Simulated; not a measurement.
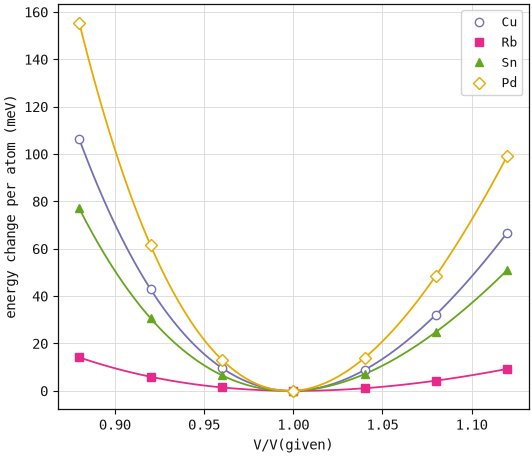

Figure. Energy change per atom against V/V(given), with one curve for each element, for Cu, Pd, Rb and Sn (all in space group P6_3/mmc (No. 194)).

Settings that differ: Cu: k mesh 16×16×9; Rb: k mesh 8×8×5; Sn: k mesh 12×12×7; Pd: k mesh 15×15×8; V(given) differs: Cu 11.46 Å³/atom, Rb 95.40 Å³/atom, Sn 26.99 Å³/atom, Pd 15.03 Å³/atom.

The fitted equilibrium volumes, smallest first, are Cu 11.45, Pd 14.99, Sn 26.93, Rb 95.55 Å³/atom. The fitted bulk moduli, smallest first, are Rb 3, Sn 51, Cu 161, Pd 182 GPa.

Computed with an electronic-structure code: plane-wave DFT, scalar-relativistic PAW made under PBE with cores redone for the functional, no dispersion; the given relaxed cell is scaled uniformly, energy at zero smearing counts from the unscaled cell, pressure at the given Fermi-Dirac smearing is positive in compression. Level: r2SCAN, no spin polarisation.

- wave cutoff: 500 eV
- smearing width: 0.1 eV

Timing: 28 timed runs behind this (r2SCAN equation of state; inputs of 2 atoms) took 8.3 to 21 s of wall time each (median 16 s), on one thread of Intel Xeon Platinum 8259CL (Skylake/Cascade Lake). The hosts were shared with other jobs. The program was a development build.
